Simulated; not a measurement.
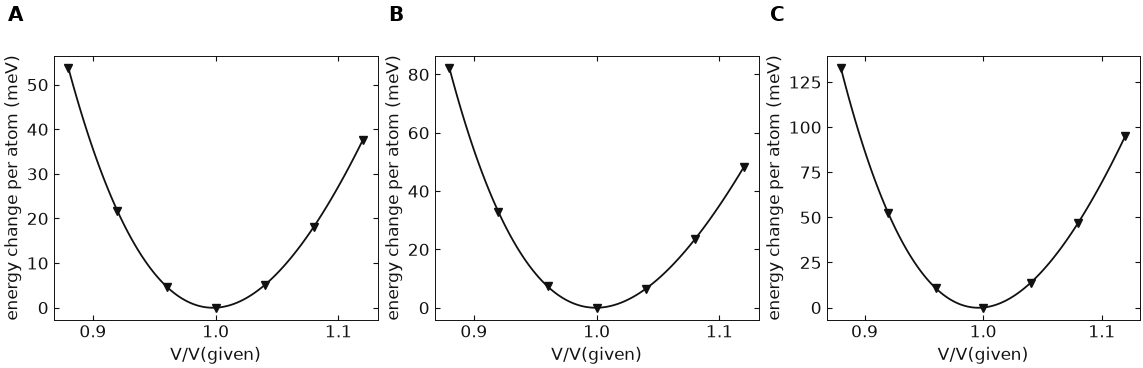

Each panel shows the energy change per atom against V/V(given) for one of these solids: Ag, P6_3/mmc (No. 194), 18.8 Å³/atom; Al, Fd-3m (No. 227), 28.3 Å³/atom; Co, P6_3/mmc (No. 194), 10.6 Å³/atom.

Method: plane-wave DFT, scalar-relativistic PAW made under PBE with cores redone for the functional, no dispersion; the given relaxed cell is scaled uniformly, energy at zero smearing counts from the unscaled cell, pressure at the given Fermi-Dirac smearing is positive in compression. Level: RPBE, no spin polarisation.

Q: Match the panels to the solids.

A: A is Al (energy change per atom from 0.00 meV to 53.80 meV, V0 28.28 Å³/atom, B0 35 GPa); B is Ag (energy change per atom from 0.00 meV to 82.29 meV, V0 18.74 Å³/atom, B0 73.7 GPa); C is Co (energy change per atom from 0 meV to 133 meV, V0 10.58 Å³/atom, B0 234 GPa).

For Co, limits of the calculation: held non-magnetic: a magnetic state may lie lower.

Time and hardware: 21 timed runs behind this (RPBE equation of state; inputs of 2 atoms) took 0.59 to 4.1 s of wall time each (median 1.9 s), on 2 to 4 threads (processor not recorded). The program was a development build.
